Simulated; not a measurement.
**KI: one change and its effect**

System: KI (P6₃/mmc, 4 atoms in the cell).
Method of run A: DFT, r2SCAN, plane waves, PAW, no spin polarisation.

The structure was built on a prototype by a generator. The geometry comes from this level: PBE. Text and figures count atoms from 1; the logs count them from 0 in places.

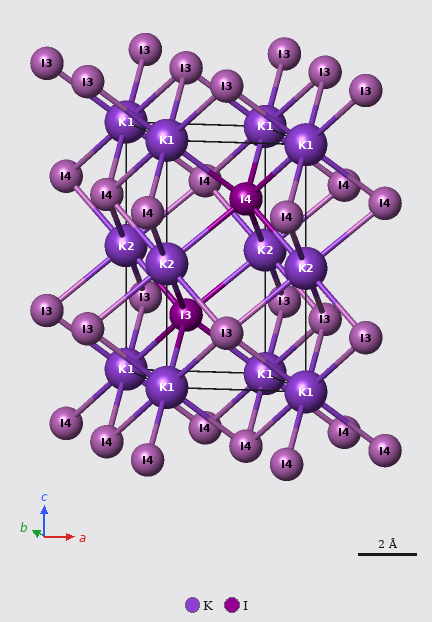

Figure 1. The structure as given in the input (ball-and-stick view of the cell of the calculation, seen slightly off an axis; neighbours outside the cell are drawn fainter; atoms are numbered from 1 in the order of the input). An atom can appear more than once, as a periodic image. Near neighbours in the periodic cell (some may lie outside the picture): K has 6 I at 3.60 Å; I has 6 K at 3.60 Å.

## Input, run A
```yaml
crystal:
  lattice:
    - [4.970550035, 0.0, 0.0]
    - [-2.4852750175, 4.3046226011, 0.0]
    - [0.0, 0.0, 8.668275866]
  atoms:
    - { symbol: K, position: [0.0, 0.0, 0.0] }
    - { symbol: K, position: [0.0, 0.0, 0.5] }
    - { symbol: I, position: [0.3333333333, 0.6666666667, 0.25] }
    - { symbol: I, position: [0.6666666667, 0.3333333333, 0.75] }
kpoints:
  mp_grid: { grid: [6, 6, 4] }
hamiltonian:
  xc: r2scan
scf:
  occupations: { method: fermi_dirac, width: 0.02 }
relax:
  f_tol: 0.005
  cell: {}
```

Command:
```bash
dft run input.yaml --threads 2 --pin off --max-ram 2211MiB --backend cpu --events-out ev --progress --plain --runs-dir out
```

Hardware: 2 threads of Arm Neoverse V2, 24 GiB of memory available, shared host.

## Output, shortened to warnings, some set-up lines, iterations and results (run A)
```
Basis set: ecut = 500 eV, 4705 PW (Γ), exchange–correlation on 160×160×256 points (64 copies of the dense FFT grid, shifted against one another)
Symmetry: 24 space group operations
k-points: 21 of 144
Initial density: superposition of atomic densities (neutral atoms: chi_scale 0, normalization atom), corrected by the library's trained network
[...]
SCF iter   1: F=—  HF=-18147.733916 eV  |F-HF|=—  |Δ(HF+E_count)|=         —  Δρ=2.39e-3  dr2=6.67e-3  dr2_τ=1.23e-3  ethr=1.77e-3  ⟨swp⟩=10.2  Hψ=3740  notcnv=0
SCF iter   2: F=—  HF=-18147.751755 eV  |F-HF|=—  |Δ(HF+E_count)|=   1.78e-2  Δρ=1.13e-3  dr2=1.44e-3  dr2_τ=5.56e-5  ethr=1.28e-5  ⟨swp⟩=3.5  Hψ=1344  notcnv=0  defer=34
SCF iter   3: F=—  HF=-18147.751755 eV  |F-HF|=—  |Δ(HF+E_count)|=   2.81e-7  Δρ=1.95e-4  dr2=7.01e-5  dr2_τ=3.04e-6  ethr=2.77e-6  ⟨swp⟩=2.0  Hψ=1276  notcnv=0  defer=13
SCF iter   4: F=—  HF=-18147.751908 eV  |F-HF|=—  |Δ(HF+E_count)|=   1.53e-4  Δρ=1.18e-4  dr2=3.29e-5  dr2_τ=3.17e-7  ethr=1.35e-7  ⟨swp⟩=2.7  Hψ=1298  notcnv=0  defer=13
SCF iter   5: F=—  HF=-18147.751897 eV  |F-HF|=—  |Δ(HF+E_count)|=   1.17e-5  Δρ=3.18e-5  dr2=2.45e-6  dr2_τ=6.51e-8  ethr=6.34e-8  ⟨swp⟩=2.0  Hψ=1184  notcnv=0  defer=13
[... 20 lines ...]
SCF iter   3: F=—  HF=-18147.760613 eV  |F-HF|=—  |Δ(HF+E_count)|=   2.51e-7  Δρ=9.06e-7  dr2=2.00e-9  dr2_τ=9.11e-11  ethr=1.36e-10  ⟨swp⟩=2.0  Hψ=1008  notcnv=0
SCF iter   4: F=—  HF=-18147.760613 eV  |F-HF|=—  |Δ(HF+E_count)|=  1.49e-10  Δρ=2.73e-7  dr2=1.92e-10  dr2_τ=8.54e-12  ethr=3.84e-12  ⟨swp⟩=2.0  Hψ=1218  notcnv=0
SCF iter   5: F=-18147.760613 eV  HF=-18147.760613 eV  |F-HF|=7.28e-12  |Δ(HF+E_count)|=  3.64e-12  Δρ=1.19e-7  dr2=2.87e-11  dr2_τ=1.91e-12  ethr=1.00e-12  ⟨swp⟩=5.0  …
SCF 4 converged in 5 iterations: F = -18147.760613 eV  dr2 = 2.87e-11
relax step   4: F+E_penalty+E_count = -18147.76061303 eV  Δ(F+E_penalty+E_count) = +5.591e-4 eV  max|allowed force component| = 7.228e-19 eV/Å  Δτ_max = 0.0000 Å  P = +0.015 …
basis re-selected at this cell: Δ(F+E_penalty+E_count) = +5.591e-4 eV, ΔP = -0.002 GPa vs the last step (what re-selecting the basis moved, of the pressure what is left beyond the Pulay correction that the steps carried, after the strain that the cell walked since its last selection, with what the …
SCF converged after 5 iterations
Free energy (F): -18147.760613 eV
Harris-Foulkes:  -18147.760613 eV  (|F-HF|=7.28e-12)
Internal energy: -18147.760613 eV  (E = F + TS)
E sigma→0 (E₀):  -18147.760613 eV
Fermi energy:    4.164107 eV
--- Per-component energies (eV) ---
  E_band       = -1092.944982
  E_kinetic    = 885.247753
  E_local      = -5696.773084  (includes V_loc(G=0)·N_el)
  E_nonlocal   = -154.773586
  E_hartree    = 2697.828207
  E_xc         = -510.013838
  E_vxc        = -652.627503  (∫ρ·V_xc dr)
  E_paw        = -11255.021971  (= ΣΔE_a)
  E_vpaw       = -908.723801  (= ΣTr[D̂ρ^β])
  E_aug_tail   = -0.000065  (compensation charges beyond the density's cutoff)
  E_vtau       = 39.049239  (kinetic-family band-sum trace: ∫τ·v_τ [+ j·A + Jᵃ·Aᵃ] dr)
  E_ewald      = -4114.007766
  E_core_change = -0.246264  (= ΣΔE_core)
  E_smearing   = -0.000000  (= −TS)
  E_closure    = 0.000000  (closes the sum)
  Σ components = -18147.760613   (vs F -18147.760613, Δ=0.00e0)
--- Forces (eV/Å), atoms counted from 1 ---
  atom   1  K     -0.00000000     0.00000000    -0.00000000
  atom   2  K     -0.00000000    -0.00000000     0.00000000
  atom   3  I      0.00000000    -0.00000000    -0.00000000
  atom   4  I      0.00000000     0.00000000     0.00000000
  max |Σ_I F_I| component: 8.67e-19 eV/Å
--- Stress (GPa, compression-positive) ---
        0.022137       0.000000       0.000000
        0.000000       0.022137       0.000000
        0.000000       0.000000       0.000461
  P = ⅓ Tr σ = 0.0149 GPa (0.149 kbar)
--- Relaxed structure (3 steps of the walk, 3 accepted, 1 SCFs on fresh bases) ---
  F+E_penalty+E_count = -18147.76061303 eV   max|allowed force component| = 7.228e-19 eV/Å   (the final SCF, on the basis selected at the relaxed cell)
  cell:  # Å, volume = 178.6148 Å³
    - [4.90001065638033, 0.0, 0.0]
[...]
```

Run B used a changed input.

## The two runs side by side

```csv
quantity,run A,run B
outcome,converged,converged
free energy per atom (eV),−4536.9402,−4427.5291
pressure (GPa),0.01,−0.02
volume per atom (Å³),44.65,39.76
largest force (eV/Å),0.000,0.000
SCF iterations,22,34
irreducible k-points,21,21
wall time (shared host),22 s,13 s
```

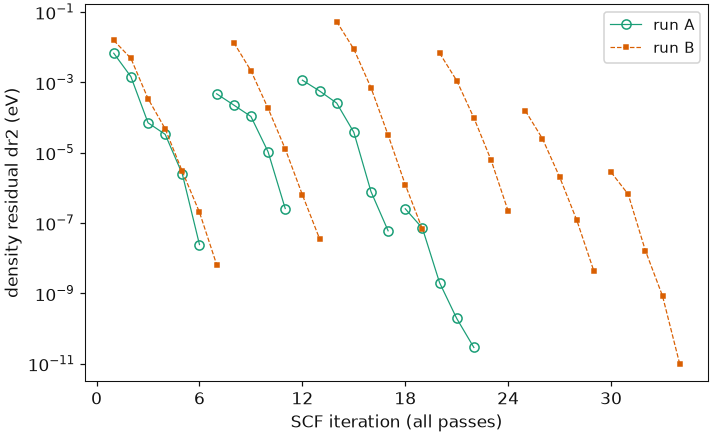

Figure 2. Convergence of the two runs: density residual dr2 against the SCF iteration. A break in a curve parts two SCF passes. Run A takes 22 iterations in all, and run B takes 34.

Which change of the input explains these differences?

The change (lines with − go, lines with + come):
```diff
-  xc: r2scan
+  xc: lda
```

The total energies belong to different methods, so their difference says nothing on which is more stable or more accurate. The volume per atom goes from 44.65 to 39.76 Å³. The functional changes from r2SCAN to LDA. The SCF takes 34 iterations over all geometry steps against 22. The default cutoff goes from 500 to 420 eV with the change. On the same kind of shared host run B took about 0.6 times as long.

## Output, shortened to warnings, some set-up lines, iterations and results (run B)
```
Basis set: ecut = 420 eV, 3635 PW (Γ)
Symmetry: 24 space group operations
k-points: 21 of 144
Initial density: superposition of atomic densities (neutral atoms: chi_scale 0, normalization atom), corrected by the library's trained network
[...]
SCF iter   1: F=—  HF=-17709.959779 eV  |F-HF|=—  |Δ(HF+E_count)|=         —  Δρ=4.17e-3  dr2=1.54e-2  ethr=1.77e-3  ⟨swp⟩=10.3  Hψ=3697  notcnv=0
SCF iter   2: F=—  HF=-17709.955528 eV  |F-HF|=—  |Δ(HF+E_count)|=   4.25e-3  Δρ=2.31e-3  dr2=4.78e-3  ethr=2.96e-5  ⟨swp⟩=2.5  Hψ=1136  notcnv=0  defer=35
SCF iter   3: F=—  HF=-17709.955050 eV  |F-HF|=—  |Δ(HF+E_count)|=   4.78e-4  Δρ=4.76e-4  dr2=3.41e-4  ethr=9.19e-6  ⟨swp⟩=2.0  Hψ=1260  notcnv=0  defer=35
SCF iter   4: F=—  HF=-17709.954804 eV  |F-HF|=—  |Δ(HF+E_count)|=   2.46e-4  Δρ=1.87e-4  dr2=4.72e-5  ethr=6.55e-7  ⟨swp⟩=2.0  Hψ=1183  notcnv=0  defer=35
SCF iter   5: F=—  HF=-17709.954730 eV  |F-HF|=—  |Δ(HF+E_count)|=   7.46e-5  Δρ=4.79e-5  dr2=2.90e-6  ethr=9.08e-8  ⟨swp⟩=2.0  Hψ=1183  notcnv=0  defer=35
[... 36 lines ...]
SCF iter   3: F=—  HF=-17710.116576 eV  |F-HF|=—  |Δ(HF+E_count)|=   1.77e-7  Δρ=7.94e-6  dr2=1.64e-8  ethr=1.25e-9  ⟨swp⟩=2.7  Hψ=1236  notcnv=0
SCF iter   4: F=—  HF=-17710.116576 eV  |F-HF|=—  |Δ(HF+E_count)|=   6.52e-9  Δρ=1.00e-6  dr2=8.40e-10  ethr=3.16e-11  ⟨swp⟩=2.0  Hψ=1190  notcnv=0
SCF iter   5: F=-17710.116576 eV  HF=-17710.116576 eV  |F-HF|=1.09e-11  |Δ(HF+E_count)|=  1.56e-10  Δρ=8.46e-8  dr2=9.96e-12  ethr=1.00e-12  ⟨swp⟩=3.6  Hψ=2780  notcnv=0
SCF 6 converged in 5 iterations: F = -17710.116576 eV  dr2 = 9.96e-12
relax step   6: F+E_penalty+E_count = -17710.11657594 eV  Δ(F+E_penalty+E_count) = +2.294e-3 eV  max|allowed force component| = 3.180e-18 eV/Å  Δτ_max = 0.0000 Å  P = -0.020 …
basis re-selected at this cell: Δ(F+E_penalty+E_count) = +2.294e-3 eV, ΔP = -0.006 GPa vs the last step (what re-selecting the basis moved, of the pressure what is left beyond the Pulay correction that the steps carried, after the strain that the cell walked since its last selection, with what the …
SCF converged after 5 iterations
Free energy (F): -17710.116576 eV
Harris-Foulkes:  -17710.116576 eV  (|F-HF|=1.09e-11)
Internal energy: -17710.116576 eV  (E = F + TS)
E sigma→0 (E₀):  -17710.116576 eV
Fermi energy:    4.849261 eV
--- Per-component energies (eV) ---
  E_band       = -1011.626979
  E_kinetic    = 888.589670
  E_local      = -5440.631018  (includes V_loc(G=0)·N_el)
  E_nonlocal   = -139.221447
  E_hartree    = 2584.247145
  E_xc         = -521.404918
  E_vxc        = -585.550366  (∫ρ·V_xc dr)
  E_paw        = -10806.935862  (= ΣΔE_a)
  E_vpaw       = -903.308175  (= ΣTr[D̂ρ^β])
  E_aug_tail   = 0.000107  (compensation charges beyond the density's cutoff)
  E_ewald      = -4276.837682
  E_core_change = 2.077430  (= ΣΔE_core)
  E_smearing   = -0.000000  (= −TS)
  E_closure    = 0.000000  (closes the sum)
  Σ components = -17710.116576   (vs F -17710.116576, Δ=0.00e0)
--- Forces (eV/Å), atoms counted from 1 ---
  atom   1  K     -0.00000000     0.00000000    -0.00000000
  atom   2  K     -0.00000000     0.00000000     0.00000000
  atom   3  I      0.00000000    -0.00000000    -0.00000000
  atom   4  I      0.00000000     0.00000000     0.00000000
  max |Σ_I F_I| component: 2.89e-19 eV/Å
--- Stress (GPa, compression-positive) ---
       -0.005373       0.000000       0.000000
        0.000000      -0.005373       0.000000
        0.000000       0.000000      -0.048642
  P = ⅓ Tr σ = -0.0198 GPa (-0.198 kbar)
--- Relaxed structure (5 steps of the walk, 5 accepted, 1 SCFs on fresh bases) ---
  F+E_penalty+E_count = -17710.11657594 eV   max|allowed force component| = 3.180e-18 eV/Å   (the final SCF, on the basis selected at the relaxed cell)
  cell:  # Å, volume = 159.0412 Å³
    - [4.700532896139831, 0.0, 0.0]
    - [-2.3502664480699154, 4.070780899381534, 0.0]
    - [0.0, 0.0, 8.31160303558809]
  atoms:
[...]
```
